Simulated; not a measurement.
ZnSeO$_{3}$

Input

```
crystal:
  lattice:
    - [3.7045522946, 0.0091306013, -0.0047358418]
    - [0.5993510361, 4.7412252019, 0.019272588]
    - [0.6386643366, 1.157444627, 4.619285423]
  atoms:
    - { symbol: Zn, position: [0.5401637682, 0.4815062592, 0.4660421244] }
    - { symbol: Se, position: [0.8511416468, 0.8288502322, 0.813760576] }
    - { symbol: O, position: [0.0026642827, 0.5919652934, 0.5825870339] }
    - { symbol: O, position: [0.5548309379, 0.0537268938, 0.5861964299] }
    - { symbol: O, position: [0.5511933745, 0.6039513315, 0.0414168557] }
basis:
  ecutwfc: 500
kpoints:
  mp_grid: { grid: [6, 6, 6] }
  band_path:
    path:
      - [[0.0, 0.0, 0.0], [0.0, -0.5, 0.0]]
      - [[-0.5, 0.0, 0.0], [0.0, 0.0, 0.0], [0.0, 0.0, -0.5]]
      - [[-0.5, -0.5, -0.5], [0.0, 0.0, 0.0], [-0.5, 0.0, -0.5]]
      - [[0.0, -0.5, -0.5], [0.0, 0.0, 0.0], [-0.5, -0.5, 0.0]]
    npoints: 14
hamiltonian:
  xc: r2scan
scf:
  occupations: { method: gaussian, width: 0.02 }
  n_extra_bands: 12
output:
  forces: true
  stress: true
  eigenvalues: true
  populations: true
  dos: { projected: true, de: 0.02, nscf_kmesh: { grid: [9, 9, 9] } }
  bader: true
  write_density: true
  write_potential: true
  elf: true
  volumetric_format: npy
```

Launched as:

```sh
dft run input.yaml --threads 1 --pin off --max-ram 2560MiB --backend cpu --events-out ev --progress --plain --runs-dir out
```

Below, planes, directions and counts refer to the conventional cell (a = 3.70 Å, b = 4.78 Å, c = 4.80 Å, α = 74.96°, β = 82.40°, γ = 82.65°).

Space group P1; a structure generated by program, which may or may not match a known phase; not relaxed (largest force 0.9 eV/Å); computed pressure about −4 GPa in this cell.

The calculation used DFT r2SCAN, scalar-relativistic, plane waves, PAW.

### What can the converged valence pseudo-density and electron localisation function tell about the bonding?

Se–O (1.78 Å): ρ is about 1.2 e/Å³ halfway; the ELF peaks at about 0.75 between the atoms, as expected for a polar covalent bond.
Zn–O (2.04 Å): the density is about 0.49 e/Å³ at the midpoint; the ELF peaks at about 0.85 in the valence shell of O, 0.6 Å from its nucleus, and is about 0.20 at the midpoint (no shared electron pair shows on this line).
Bader's partition of the density gives Zn +1.39, Se +2.05 and O −1.15 e.

### Does the calculation make it a metal, or give it a gap?

It is gapped, with a Kohn–Sham gap of 4.2 eV at the computed k-points (the band edges may lie off the mesh, which would make the gap smaller).

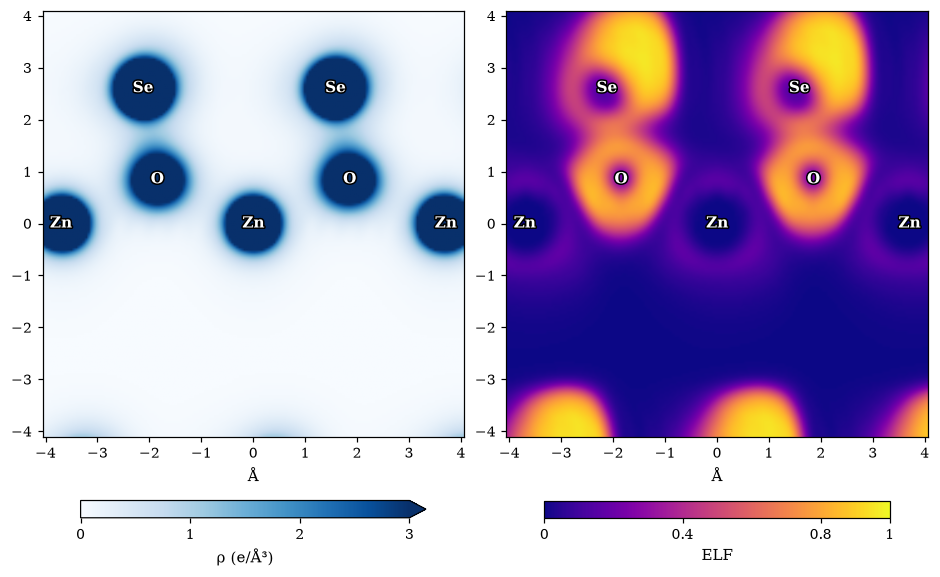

Computed valence pseudo-density and electron localisation function on the (011̄) plane of the conventional cell, in this order. 

In a PAW calculation such maps are meaningful between the atoms, not at the nuclei.

Cost: the r2SCAN single point behind this (5 atoms in its input) took 9.6 min of wall time on one thread of Intel Xeon at 2.5 GHz (Skylake/Cascade Lake), with a peak memory of 1.1 GiB. The host was shared, so the time is rough. The program was a development build.
